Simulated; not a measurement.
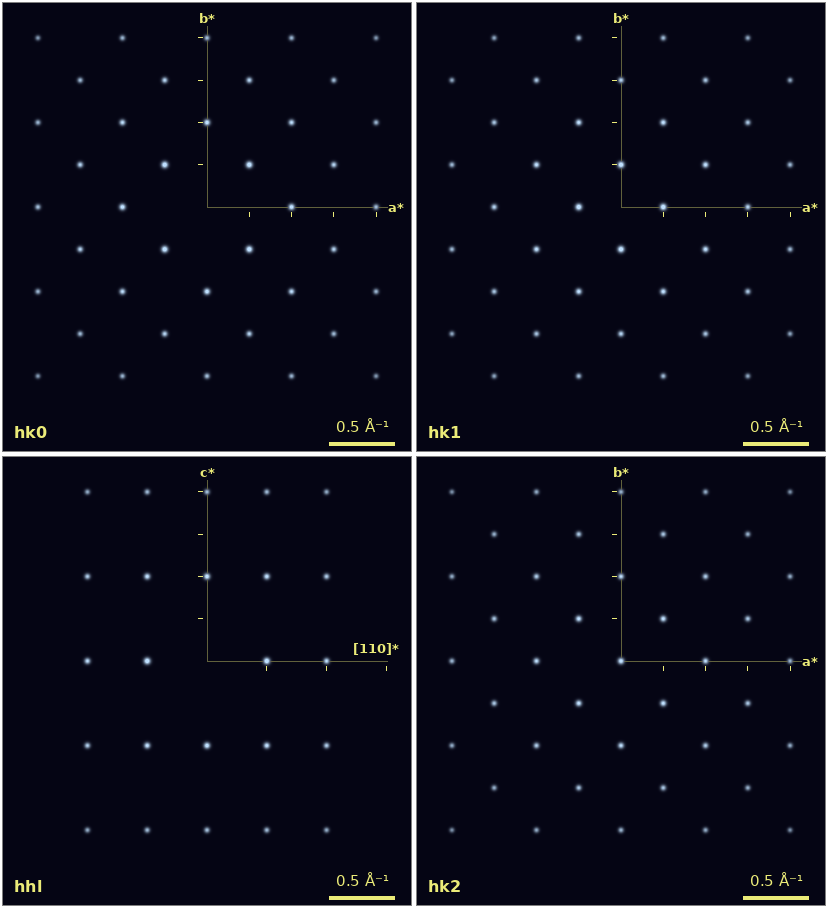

Four undistorted layers of reciprocal space, calculated for a single crystal (X-rays, kinematic |F|², B = 0.5 Å²). Tick marks count the reciprocal lattice steps of the conventional cell along each axis.

The compound is Ru. Structure: the input geometry of an electronic-structure calculation (not necessarily at equilibrium); the starting structure was generated, so it need not be a known form of this composition.

Q: What cell do the layers give?

A: a* = 0.330, b* = 0.330, c* = 0.330 Å⁻¹; the cell is cubic with a = 3.03 Å.

Q: List the systematic absences.

A: Reflections are present only under these conditions. hkl: h + k + l = 2n; hk0: h + k = 2n; hhl: l = 2n; h00: h = 2n. The lattice is body-centred (I).

Q: Which space groups fit?

A: The intensities have Laue symmetry m-3m (the hk0 layer shows 4mm, hk1 shows 4mm). With these conditions the candidates are I432 (No. 211), I-43m (No. 217), Im-3m (No. 229). Diffraction geometry alone does not choose among them; the structure has Im-3m.

Cost: a run of the calculation behind this took 19 s on 2 threads of Intel Xeon 6975P-C (Granite Rapids), with a peak memory of 0.47 GiB. The host was shared, so the time is rough. The program was a development build.
